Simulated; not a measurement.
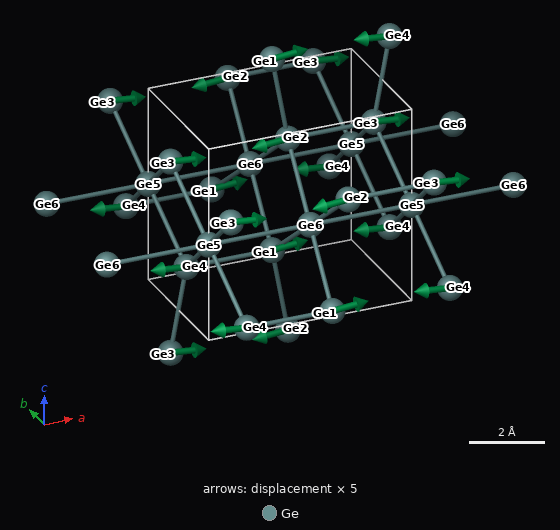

This is a relaxation of a crystal of Ge (a generated structure, set up in Pmma). The starting structure is drawn; green arrows show the displacements (the part carried along by the change of the cell is left out), 5 times their true length.

Style: ball-and-stick. Shown: the cell of the calculation, from a free direction.

Level of theory: DFT PBE, scalar-relativistic, plane waves, PAW.

Input
```yaml
crystal:
  lattice:
    - [6.0005215884, 0.0, 0.0]
    - [0.0, 4.0423714206, 0.0]
    - [0.0, 0.0, 5.763485623]
  atoms:
    - { symbol: Ge, position: [0.4609757807, 0.5, 0.2163652408] }
    - { symbol: Ge, position: [0.5390242193, 0.5, 0.7836347592] }
    - { symbol: Ge, position: [0.9609757807, 0.5, 0.7836347592] }
    - { symbol: Ge, position: [0.0390242193, 0.5, 0.2163652408] }
    - { symbol: Ge, position: [0.0, 0.0, 0.5] }
    - { symbol: Ge, position: [0.5, 0.0, 0.5] }
basis:
  ecutwfc: 420
kpoints:
  mp_grid: { grid: [6, 10, 8] }
hamiltonian:
  xc: pbe
scf:
  occupations: { method: gaussian, width: 0.1 }
output:
  forces: true
  stress: true
  eigenvalues: true
  write_density: true
  write_potential: true
  elf: true
  volumetric_format: npy
relax:
  adjacent_minimum: "off"
  f_tol: 0.01
  max_steps: 80
  cell: { stress_tol: 0.05 }
```

Launched with:
```bash
dft run input.yaml --threads 1 --pin off --max-ram 2560MiB --backend cpu --events-out ev --progress --plain --runs-dir out
```

Question: What happened in the run?

Answer: After 8 accepted moves (10 points after the start) the energy has fallen by 24.6 meV per atom. Largest force component: 0.072 eV/Å at the start, 0.00061 eV/Å at the end. The pressure goes from −0.08 to 0.00 GPa. The line search rejected the trial step at point 3 of the run, counted from 0. At 1 point the geometry stayed and the basis and grid were re-selected for the new cell (energy shift of 0.2 meV per atom at most each time). The largest moves relative to the cell, 0.21 Å, are those of Ge1, Ge2, Ge3 and Ge4. Ge4 goes along −a. Cell: a 6.001 → 5.481 Å (−8.7 %), b 4.042 → 4.132 Å (+2.2 %), c 5.763 → 5.901 Å (+2.4 %). Volume −4.4 %. Among the contacts that change: Ge1–Ge4 3.469 → 2.741 Å, Ge5–Ge6 3.000 → 2.741 Å, Ge1–Ge4 (another image) 2.532 → 2.740 Å, Ge1–Ge2 2.538 → 2.590 Å. New near contacts form: Ge1–Ge4 (3.47 → 2.74 Å), Ge2–Ge3 (3.47 → 2.74 Å). Among the angles between lasting bonds that change: Ge1–Ge2–Ge3 100.6° → 90.0°, Ge3–Ge2–Ge6 95.1° → 90.0°. The space group (tolerance 0.01 Å) goes from Pmma (No. 51) to Pmmm (No. 47). The run took 7.1 min on 1 thread of Intel(R) Xeon(R) Platinum 8488C (Sapphire Rapids), on a shared host, peak memory 0.89 GiB.
